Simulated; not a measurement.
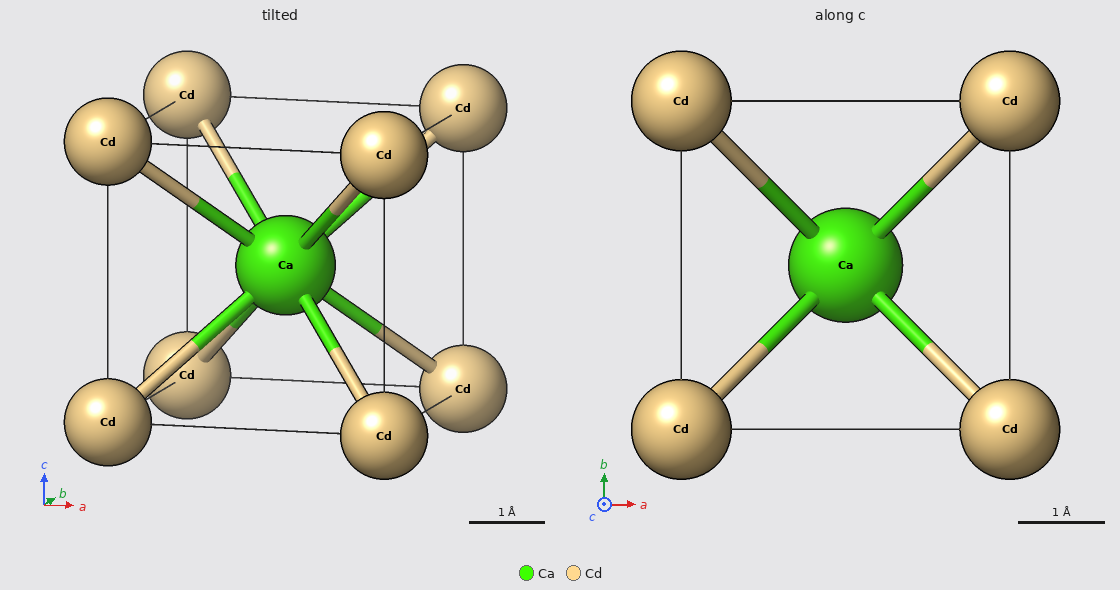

Shown here is a ball-and-stick view of the crystal, taken slightly off an axis and along the c axis. The unit cell is drawn as a box.

CaCd, a = 3.859 Å, b = 3.859 Å, c = 3.826 Å, α = 90.00°, β = 90.00°, γ = 90.00°. Strictly the space group is P4/mmm (No. 123, within 0.01 Å). It is a distorted form of a primitive cubic structure, space group Pm-3m (No. 221) within 0.25 Å: caesium chloride (CsCl, B2) type. It derives from a structure type filled with these elements by a generator (whether the compound takes this form wasn't checked). Earlier steps of the study may have refined or changed the cell and positions. A calculation with the program used it as input.

This one geometry was computed with an electronic-structure code (DFT, plane waves, PAW) at three levels of theory: r2SCAN, LDA and PBE.

Which level gives the highest pressure at this volume, and what does that say about its equilibrium volume?

Answer. Highest: PBE (0.0 GPa), which points to the largest equilibrium volume. Lowest, with the smallest volume: LDA (-3.8 GPa). Levels within 0.5 GPa of each other can't be told apart.

How does the band gap change with the level of theory?

Answer. All levels give a metal.

Collect the results in a table.

Answer.
| level | cutoff (eV) | k-mesh of the run's cell | gap (eV) | pressure (GPa) |
| --- | --- | --- | --- | --- |
| r2SCAN | 500 | 14×14×16 | metal | -0.8 |
| LDA | 420 | 14×14×16 | metal | -3.8 |
| PBE | 420 | 14×14×16 | metal | 0.0 |

Gaps are taken on the k-mesh or band path of each run.

Wall-clock times with 2 atoms in the input: LDA single point, 35 s; PBE single point, 38 s; r2SCAN single point, 78 s. They ran on one thread of Arm Neoverse V2. Launch command: `dft run input.yaml --threads 1 --pin off --max-ram 2560MiB --backend cpu --events-out ev --progress --plain --runs-dir out`. Each time covers all that its run computed. The hosts were shared, and the program was a development build.
